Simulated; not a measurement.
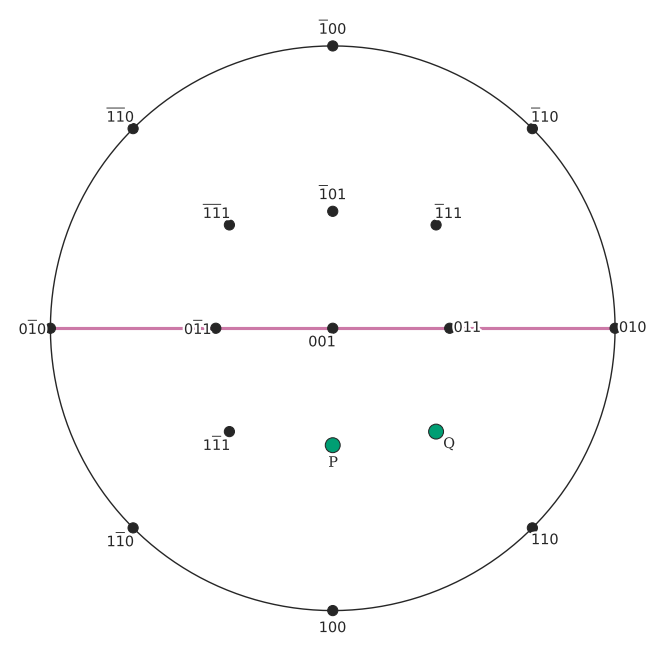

For SiC, the input geometry of an electronic-structure calculation (not necessarily at equilibrium); the starting structure was generated, so it need not be a known form of this composition: stereographic projection of plane normals (upper hemisphere) centred on (0 0 1). Symmetry computed with spglib at a tolerance of 0.002 Å; standard conventional cell.

a = 4.356 Å, b = 4.356 Å, c = 4.356 Å, α = 90.00°, β = 90.00°, γ = 90.00°.

Index the poles marked P, Q.

Answer. P is (1 0 1), 45.0° from the centre; Q is (1 1 1), 54.7° from the centre.

Which zone does the coloured great circle trace?

Answer. The zone [1 0 0]: its poles satisfy h = 0.

What is the angle between the normals of (−1 −1 1) and (−1 1 0), and what are their d_hkl = 1/|g|?

Answer. 90.0°; d = 2.515 Å and 3.080 Å.

The calculation behind this (2 atoms in its input) took 3 s of wall time on 2 threads of Intel Xeon 6975P-C (Granite Rapids). The host was shared with other jobs. The program was a development build.
